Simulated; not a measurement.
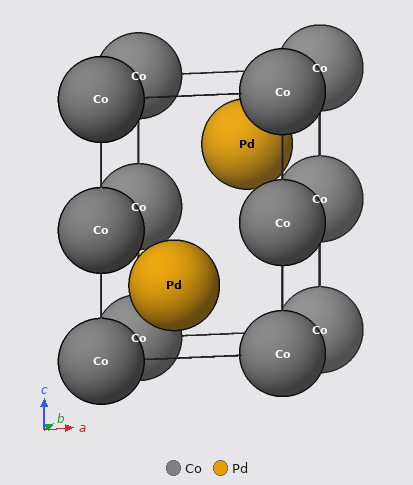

Shown here is a spheres-only view of the crystal, taken slightly off an axis. The simulation cell is drawn as a box.

```
CELL_PARAMETERS angstrom
1.59481 2.76229 0.00000
-1.59481 2.76229 0.00000
0.00000 0.00000 4.39947
ATOMIC_POSITIONS crystal
Co 0.00000 0.00000 0.00000
Co 0.00000 0.00000 0.50000
Pd 0.33333 0.33333 0.25000
Pd 0.66667 0.66667 0.75000
```

The calculation used DFT, PAW plane waves, r2SCAN, with a plane-wave cutoff of 500 eV, a 12×12×8 mesh of k-points, Fermi-Dirac smearing of 0.1 eV, no spin polarisation (a spin-restricted run, not always the ground state). The pressure of the cell is 172 GPa.

Question: State the Bader charges by element.

Answer: Co +0.20 e; Pd -0.20 e. Little charge moves, as in a metallic or covalent solid.

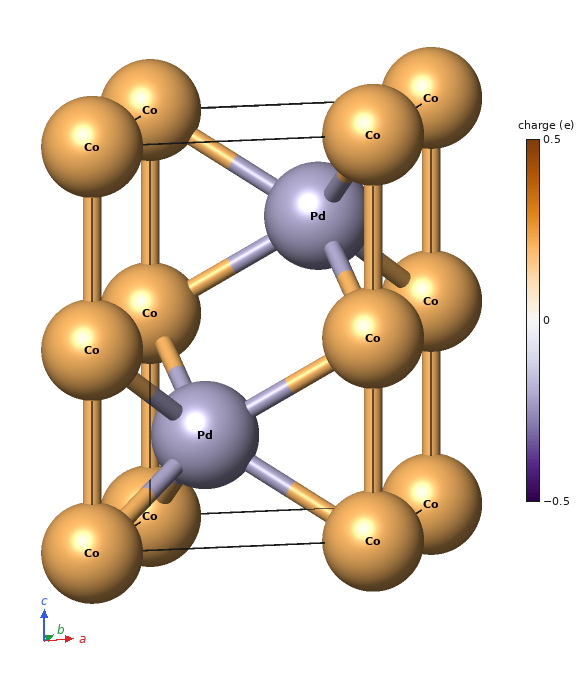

The atoms coloured by those charges.

What is drawn is a generated cell, made by putting these elements into a known structure type (the compound may or may not exist in this form); it hasn't been relaxed. A calculation with the program used it as input.

At this level of theory the cell isn't at rest (compressed, at 172 GPa), so its distances can differ from those at equilibrium, the more so the softer the solid.

The run behind this (4 atoms in its input) needed 52 s of wall time on one thread (processor not recorded). The program was a development build.
